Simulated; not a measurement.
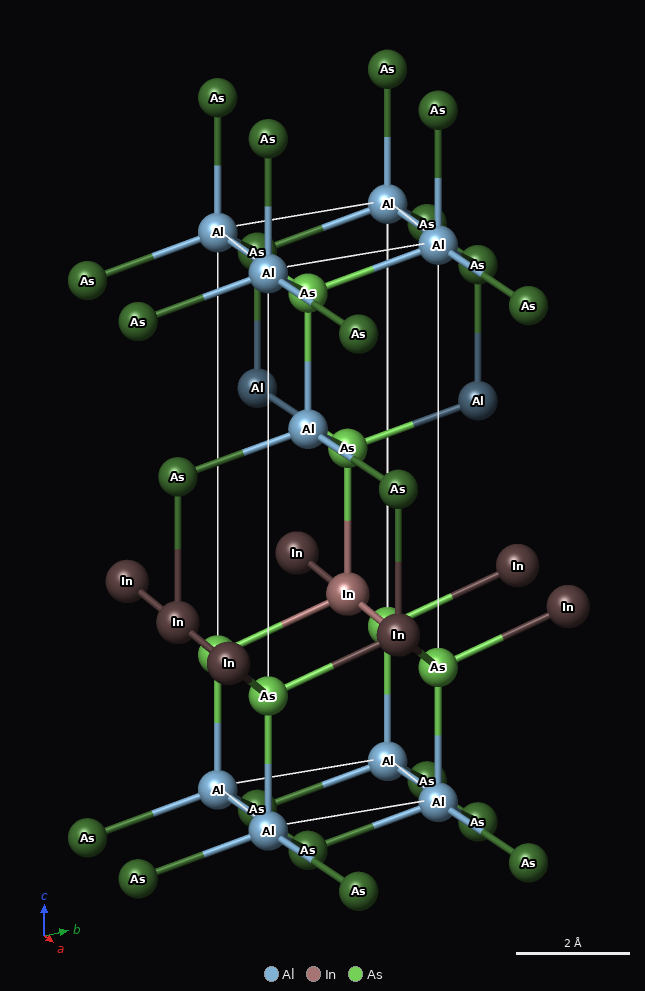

Structure drawing (ball-and-stick), viewed slightly off an axis. Thin lines show the conventional unit cell, with boundary atoms drawn in all their periodic places. The bonded neighbours beyond the faces are included, in fainter colours.

Al2InAs3, space group P3m1 (No. 156), a = 4.113 Å, b = 4.113 Å, c = 10.091 Å, α = 90.00°, β = 90.00°, γ = 120.00°. Its origin is a structure type filled with these elements by a generator (whether the compound takes this form wasn't checked). Earlier steps of the study, as a rule a relaxation of our own, may have changed the cell and positions, so they can lie some per cent off the listed ones. The program was used for an electronic-structure calculation on it.

This one geometry was computed with an electronic-structure code (DFT, plane waves, PAW) at five levels of theory: HSE06, r2SCAN, PBE, PBE0 and PBE with spin-orbit coupling. It was relaxed beforehand with r2SCAN.

Which level gives the highest pressure at this volume, and what does that say about its equilibrium volume?

Answer. Highest: PBE (2.0 GPa) and PBE with spin-orbit coupling (1.9 GPa), which points to the largest equilibrium volume. Lowest, with the smallest volume: HSE06 (0.1 GPa), r2SCAN (0.0 GPa) and PBE0 (0.0 GPa). Levels within 0.5 GPa of each other can't be told apart.

How does the band gap change with the level of theory?

Answer. PBE with spin-orbit coupling: a gap of 0.73 eV, direct; PBE: a gap of 0.84 eV, direct; r2SCAN: a gap of 1.38 eV, direct; HSE06: a gap of 1.64 eV, direct; PBE0: a gap of 2.25 eV, direct.

Collect the results in a table.

Answer.
| level | cutoff (eV) | k-mesh of the run's cell | gap (eV) | pressure (GPa) |
| --- | --- | --- | --- | --- |
| HSE06 | 420 | 6×6×2 | 1.64 | 0.1 |
| r2SCAN | 500 | 12×12×4 | 1.38 | 0.0 |
| PBE | 420 | 12×12×4 | 0.84 | 2.0 |
| PBE0 | 420 | 6×6×2 | 2.25 | 0.0 |
| PBE with spin-orbit coupling | 420 | 12×12×4 | 0.73 | 1.9 |

Gaps are taken on the k-mesh, the band path or extra points of each run.

Timing: 5 timed runs behind this (inputs of 6 atoms) took 4.8 to 64 s of wall time each (median 21 s), on 4 threads of AMD EPYC 9B45 (Zen 5). Of these: PBE band structure, 4.8 s; r2SCAN single point, 6.4 s; HSE06 single point, 61 s; PBE0 single point, 64 s. Launch command: `dft run input.yaml --threads 4 --pin off --max-ram 6451MiB --backend cpu --events-out ev --progress --plain --runs-dir out`. This isn't a like-for-like benchmark. The hosts were shared, so the times are rough. The program was a development build.
